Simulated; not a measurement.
## Run report: Ge, band-structure calculation (part 2 of 2)

Continued. System: Ge (R-3m, 2 atoms in the cell). Method: DFT, HSE06, plane waves, PAW, no spin polarisation; cutoff 420 eV, 6×6×6 k-mesh, Fermi–Dirac smearing of 0.02 eV. The structure was built on a prototype by a generator. The geometry comes from this level: r2SCAN (a point of a series of strains). It belongs to a series of runs on one base structure; here: epitaxial_111 strain +0.5%.

Geometry of the input (Å; fractional positions):
```
-0.0131  2.8380  2.8380
2.8380  -0.0131  2.8380
2.8380  2.8380  -0.0131
Ge -0.0003  -0.0003  -0.0003
Ge 0.2503  0.2503  0.2503
```

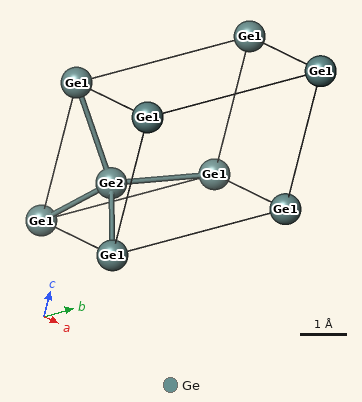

Figure 1. The structure as given in the input (ball-and-stick view of the cell of the calculation, seen slightly off an axis; atoms are numbered from 1 in the order of the input).

**Output, continued**
```
--- Stress (GPa, compression-positive) ---
       -0.221413       0.307199       0.307199
        0.307199      -0.221413       0.307199
        0.307199       0.307199      -0.221413
  P = ⅓ Tr σ = -0.2214 GPa (-2.214 kbar)
--- Band table (eV; the first three rows and the last of 32) ---
  k-point 0: bands = ["-19.8908", "-19.8858", "-19.8858", "-19.8507", "-19.8507", "-19.6538", "-19.6538", "-19.6480", "-19.6357", "-19.6357", "-5.8748", "8.0253", "8.0253", "8.0810", "8.7363", "11.2196", "11.2196", "11.2959"]
  k-point 1: bands = ["-19.9011", "-19.8977", "-19.8825", "-19.8345", "-19.8343", "-19.6671", "-19.6649", "-19.6573", "-19.6249", "-19.6226", "-5.5086", "4.7486", "7.4956", "7.5362", "9.6335", "11.9395", "11.9985", "12.9051"]
  k-point 2: bands = ["-19.9109", "-19.9083", "-19.8748", "-19.8167", "-19.8156", "-19.6788", "-19.6783", "-19.6660", "-19.6163", "-19.6133", "-4.4921", "1.4935", "6.8073", "6.8358", "9.0560", "12.5103", "12.5481", "15.9649"]
  k-point 31: bands = ["-19.9097", "-19.9097", "-19.8711", "-19.8095", "-19.8095", "-19.6831", "-19.6831", "-19.6698", "-19.6145", "-19.6145", "-3.5483", "-0.1723", "6.5100", "6.5100", "8.7151", "12.4482", "12.4482", "15.8991"]
```

**File bands.tsv**
```
# k_distance	band_0	band_1	band_2	band_3	band_4	band_5	band_6	band_7	band_8	band_9	band_10	band_11	band_12	band_13	band_14	band_15	band_16	band_17
# fermi_ev = 8.396095
# lock_threshold_ev = 1e-6
# [0, 0, 0] at k_distance = 0.000000
# [0.5, 0, 0.5] at k_distance = 1.104449
# [0.625, 0.25, 0.625] at k_distance = 1.495829
# [0.375, 0.375, 0.75] at k_distance = 2.170605
# [0.5, 0.5, 0.5] at k_distance = 2.845380
# [0.5, 0.25, 0.75] at k_distance = 3.624544
# [-0.003581, 0, 0.003581] at k_distance = 4.858159
# levels_relative_to = fermi_ev
# free_energy_ev = -8591.675029
# largest_residual_norms_ev = 3.410e-4 3.369e-4 3.516e-4 2.765e-4 4.298e-4 3.317e-4 2.803e-4 2.814e-4 2.288e-4 2.288e-4 2.515e-4 5.169e-4 4.544e-4 7.220e-4 8.343e-4 6.340e-4 9.919e-4 7.087e-4
0.000000	-28.286872	-28.281890	-28.281890	-28.246835	-28.246835	-28.049922	-28.049922	-28.044055	-28.031764	-28.031764	-14.270929	-0.370767	-0.370767	-0.315120	0.340203	2.823457	2.823457	2.899845
1.104449	-28.318202	-28.316069	-28.233017	-28.232674	-28.137390	-28.136743	-28.083286	-28.080953	-27.997349	-27.994842	-10.010514	-9.984762	-3.676854	-3.620703	0.891872	0.965917	10.269351	10.301164
1.495829	-28.333410	-28.316899	-28.230840	-28.175084	-28.147924	-28.134958	-28.130927	-28.084161	-27.996371	-27.980243	-10.500810	-9.351804	-4.972708	-3.193899	1.331274	4.518670	7.795355	7.990451
2.170605	-28.333410	-28.316899	-28.230840	-28.175084	-28.147924	-28.134958	-28.130927	-28.084161	-27.996371	-27.980243	-10.500810	-9.351804	-4.972708	-3.193899	1.331274	4.518670	7.795355	7.990451
2.845380	-28.305803	-28.305803	-28.267210	-28.205614	-28.205614	-28.079166	-28.079166	-28.065941	-28.010619	-28.010619	-11.944417	-8.568364	-1.886075	-1.886075	0.319044	4.052137	4.052137	7.503038
3.624544	-28.330547	-28.329268	-28.192953	-28.192824	-28.146162	-28.142976	-28.114672	-28.113450	-27.984762	-27.982706	-9.908988	-9.868316	-4.517519	-4.505882	4.725967	4.829663	4.999267	5.083306
4.858159	-28.286893	-28.281907	-28.281892	-28.246812	-28.246797	-28.049950	-28.049929	-28.044105	-28.031757	-28.031699	-14.270474	-0.389304	-0.372286	-0.316062	0.356899	2.824156	2.825401	2.900941
```

**File rho_z.tsv**
```
# z_ang	rho[e/angstrom^3]
# format = dft-planar-average/11
# lattice	-0.013050093	2.838007786	2.838007786
# lattice	2.838007786	-0.013050093	2.838007786
# lattice	2.838007786	2.838007786	-0.013050093
# sites	2
# site	32	-0.001604925	-0.001604925	-0.001604925
# site	32	1.417346295	1.417346295	1.417346295
0.000000	1.458463e0
0.148651	1.322840e0
0.297302	1.011464e0
0.445952	8.010780e-1
0.594603	8.334063e-1
0.743254	1.089396e0
0.891905	1.384176e0
1.040555	1.438951e0
1.189206	1.164498e0
1.337857	7.607007e-1
1.486508	4.488246e-1
1.635158	2.762647e-1
1.783809	1.917256e-1
1.932460	1.487026e-1
2.081111	1.247300e-1
2.229761	1.113579e-1
2.378412	1.042481e-1
2.527063	1.021657e-1
2.675714	1.055751e-1
2.824364	1.139772e-1
2.973015	1.295201e-1
3.121666	1.571301e-1
3.270317	2.076099e-1
3.418967	3.087884e-1
3.567618	5.127520e-1
3.716269	8.590369e-1
3.864920	1.256123e0
```

**File v_z.tsv**
```
# z_ang	v_es[eV]	v_tot[eV]
# format = dft-planar-average/11
# xc	hse06
# density_cutoff_ev	1680
# datasets	Ge=:simpson_from_first_knot:soft:fock:shift=0
# lattice	-0.013050093	2.838007786	2.838007786
# lattice	2.838007786	-0.013050093	2.838007786
# lattice	2.838007786	2.838007786	-0.013050093
# sites	2
# site	32	-0.001604925	-0.001604925	-0.001604925
# site	32	1.417346295	1.417346295	1.417346295
0.000000	5.567609e-1	-8.528654e0
0.148651	-3.422074e-1	-9.654997e0
0.297302	-9.598180e-1	-1.043613e1
0.445952	-1.237152e0	-1.080512e1
0.594603	-1.198570e0	-1.075248e1
0.743254	-8.373259e-1	-1.027827e1
0.891905	-1.384204e-1	-9.401160e0
1.040555	8.061861e-1	-8.209713e0
1.189206	1.827791e0	-6.857931e0
1.337857	2.883423e0	-5.406189e0
1.486508	4.030617e0	-3.805167e0
1.635158	5.265121e0	-2.076699e0
1.783809	6.567542e0	-3.118873e-1
1.932460	7.871010e0	1.365268e0
2.081111	8.996663e0	2.763923e0
2.229761	9.756725e0	3.699862e0
2.378412	1.015013e1	4.191505e0
2.527063	1.025378e1	4.323213e0
2.675714	1.008076e1	4.103943e0
2.824364	9.604561e0	3.511894e0
2.973015	8.744378e0	2.452908e0
3.121666	7.553045e0	9.632208e-1
3.270317	6.237427e0	-7.505003e-1
3.418967	4.949407e0	-2.516272e0
3.567618	3.734605e0	-4.220069e0
3.716269	2.612516e0	-5.781389e0
3.864920	1.570987e0	-7.204414e0
```

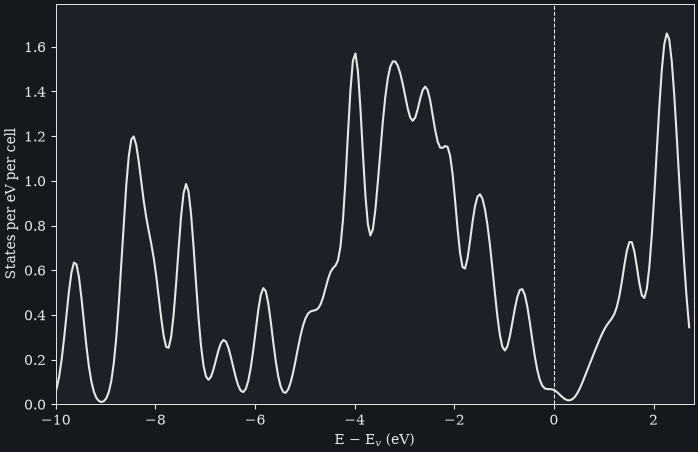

Figure 2. Density of states (the curve is built from the levels of the k mesh with Gaussians 0.4 eV wide, which also blur the band edges), with energies from the valence-band top. There is a gap of 0.63 eV on the k-point mesh. The curves stop near 2.4 eV above the Fermi level, where the computed bands end. Small ripples come from the finite k-point mesh.

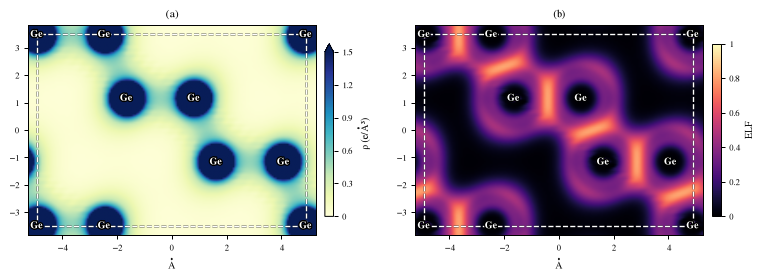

Figure 3. (a) valence electron density; (b) ELF on the (110) plane of the conventional cell. The section cuts through Ge sites. Ge–Ge (2.46 Å): ρ is about 0.52 e/Å³ halfway; the ELF peaks at about 0.80 between the atoms (a covalent bond). Away from the nuclei the density in this plane falls to 0.02 e/Å³ at its lowest. In a PAW calculation such maps are meaningful between the atoms, not at the nuclei.

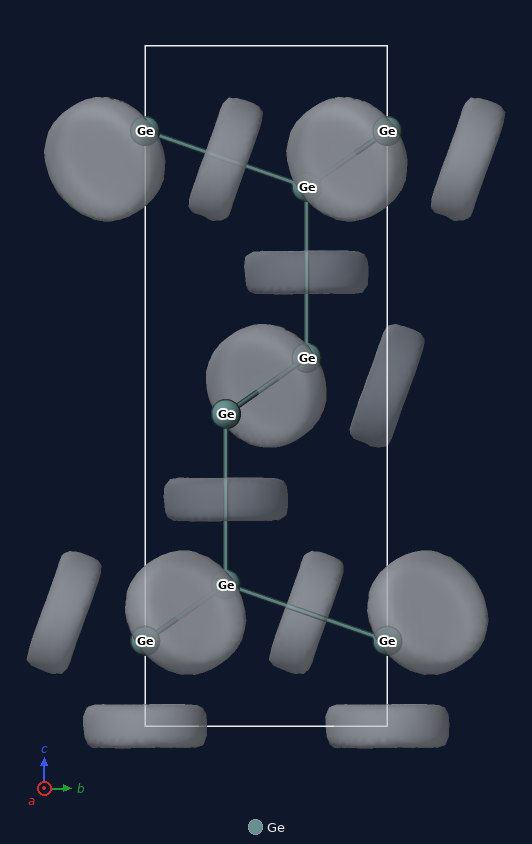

Figure 4. Isosurface of the electron localisation function at 0.55 (grey), seen along the a axis. Core shells and regions of very low density are left out. Sticks mark near contacts. The outline is the cell set on symmetry axes.

**Key numbers**

```json
{"quantity": "outcome", "value": "converged"}
{"quantity": "space group (tolerance 0.01 Å)", "value": "R-3m (166)"}
{"quantity": "electrons treated", "value": "28"}
{"quantity": "free energy", "value": "−8591.6750 eV"}
{"quantity": "Fermi energy", "value": "8.396 eV"}
{"quantity": "band gap", "value": "0.63 eV"}
{"quantity": "pressure", "value": "−0.22 GPa"}
{"quantity": "largest force (length of the vector)", "value": "0.001 eV/Å"}
{"quantity": "wall time", "value": "43 s (CPU time 2.7 min)"}
{"quantity": "peak memory", "value": "1.2 GiB"}
```

**Remarks**

The program warns: the exchange loop's threshold is looser than advised for the stress; the SCF threshold is looser than advised for the printed stress.

Hardware: 4 threads of Arm Neoverse V1. The host was shared, and the program was a development build.
